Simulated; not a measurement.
System: B, space group C2/m, 6 atoms in the cell.

```cif
data_structure
_symmetry_space_group_name_H-M 'P 1'
_symmetry_Int_Tables_number 1
_cell_length_a 2.9200
_cell_length_b 2.9200
_cell_length_c 5.2645
_cell_angle_alpha 93.932
_cell_angle_beta 93.932
_cell_angle_gamma 105.338
_cell_volume 43.01
loop_
_atom_site_label
_atom_site_type_symbol
_atom_site_fract_x
_atom_site_fract_y
_atom_site_fract_z
_atom_site_occupancy
B1 B 0.96595 0.96595 0.83932 1
B2 B 0.56438 0.16625 0.34466 1
B3 B 0.43562 0.83375 0.65534 1
B4 B 0.16625 0.56438 0.34466 1
B5 B 0.03405 0.03405 0.16068 1
B6 B 0.83375 0.43562 0.65534 1
```

DFT PBE, scalar-relativistic, plane waves, PAW, no spin polarisation, 14×14×8 k mesh, 420 eV cutoff, Gaussian smearing of 0.1 eV.

What will the band structure look like? The path is Γ–Y–M–A–Γ|L2–Γ–V2.

A metal: 2 bands cross the Fermi level along this path. Bands cross the Fermi level on Γ–Y, M–A and L2–Γ, and not on Y–M, A–Γ and Γ–V2. At V2 the nearest levels lie 2.04 eV below and 0.62 eV above the Fermi level.

The structure is an invented one, so it need not be a known or stable phase.

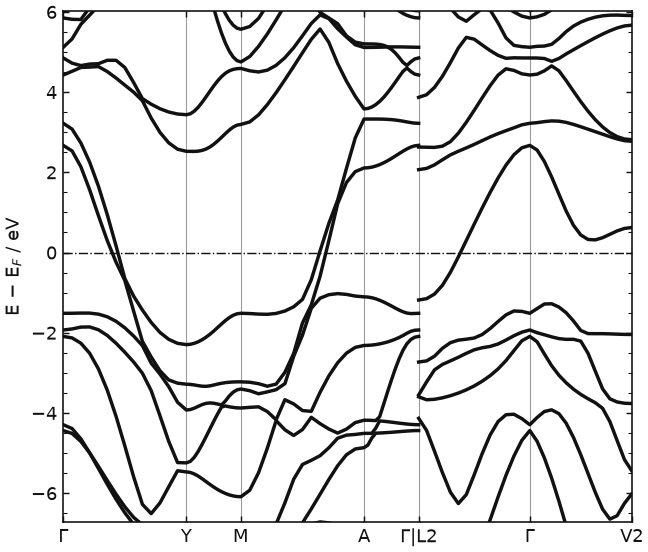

Band structure. Energies are counted from the Fermi level.

Run time: the PBE single point behind this (6 atoms in its input) needed 1.7 min of wall time on one thread of AMD EPYC 9R14 (Zen 4), with a peak memory of 0.76 GiB. The command was `dft run input.yaml --threads 1 --pin off --max-ram 2560MiB --backend cpu --events-out ev --progress --plain --runs-dir out`. The host was shared, so the time is rough. The program was a development build.
